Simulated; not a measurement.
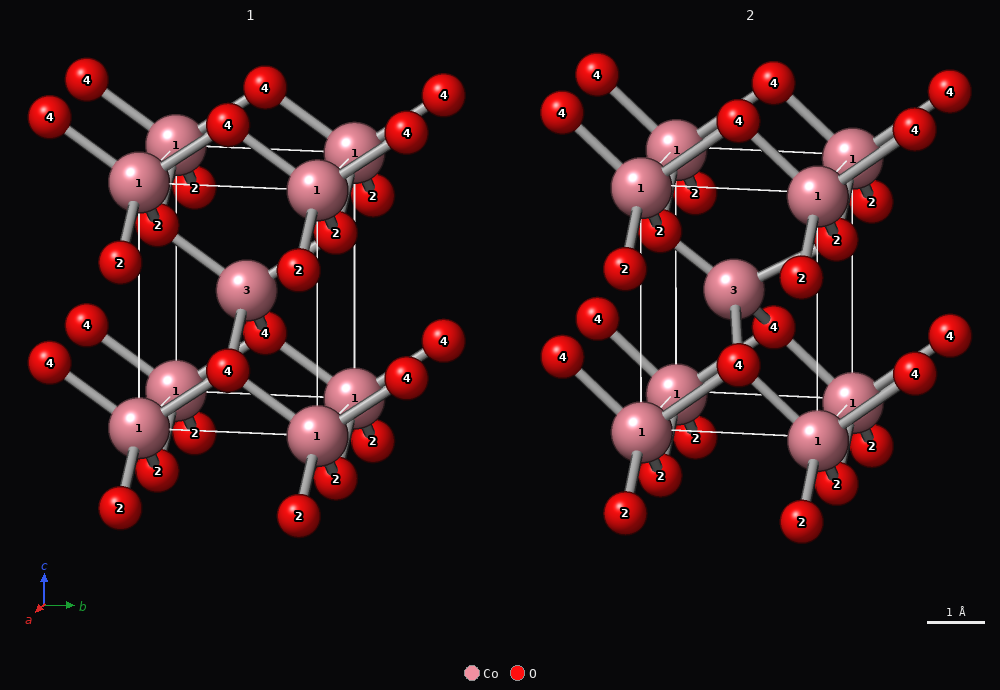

Two geometries of solid CoO (built on the zincblende type): one is the relaxed structure, the other was perturbed away from it. The picture is a ball-and-stick view of the cell of the calculation, reduced to other axes, seen slightly off an axis. Lengths and directions refer to the drawn axes.

Method: DFT PBE, scalar-relativistic, plane waves, PAW. Settings: plane-wave cutoff 420 eV; k-point mesh 12 × 12 × 6; occupations gaussian; smearing width 0.05 eV; collinear spin.

### Which is the distorted one, and what does the distortion cost?

Structure 2 is the perturbed one. The cell is strained by +0.5 % along [3 2 −1], −0.7 % along [1 1 3], −1.8 % along [2 −3 0] (volume −2.0 %) and atoms are displaced by up to 0.27 Å (root mean square over those that move 0.20 Å) relative to the cell: Co3 0.27 Å along [−1 −2 0], O4 0.26 Å along [1 2 1]. No relaxation follows. Energy change: +244 meV per atom. The pressure goes from −0.1 to 10.6 GPa. The principal stresses (compression positive) are 31.6 GPa along [2 −3 2], 4.8 GPa along [2 1 0], −4.5 GPa along [1 −2 −2]. The largest force is 4.6 eV/Å, on O2, along [0 −2 1]. The forces mostly point back along the displacements (cosine −0.74). The absolute magnetisation per cell goes from 4.66 to 4.39 μB (net moment 0.00 and 0.03 μB). Both are metals. Near-neighbour distances before and after: Co–O 1.946 → 1.656 to 2.206 Å. The space group (tolerance 0.01 Å) goes from I-4m2 (No. 119) to P1 (No. 1).

Wall time of the runs with 4 atoms in the input: PBE fixed-volume relaxation, 45 s; PBE single point, 1.7 min. They ran on 2 threads of Arm Neoverse V2. Launch command: `dft run input.yaml --threads 2 --pin off --max-ram 2662MiB --backend cpu --events-out ev --progress --plain --runs-dir out`. Each time covers all that its run computed. The hosts were shared, and the program was a development build.
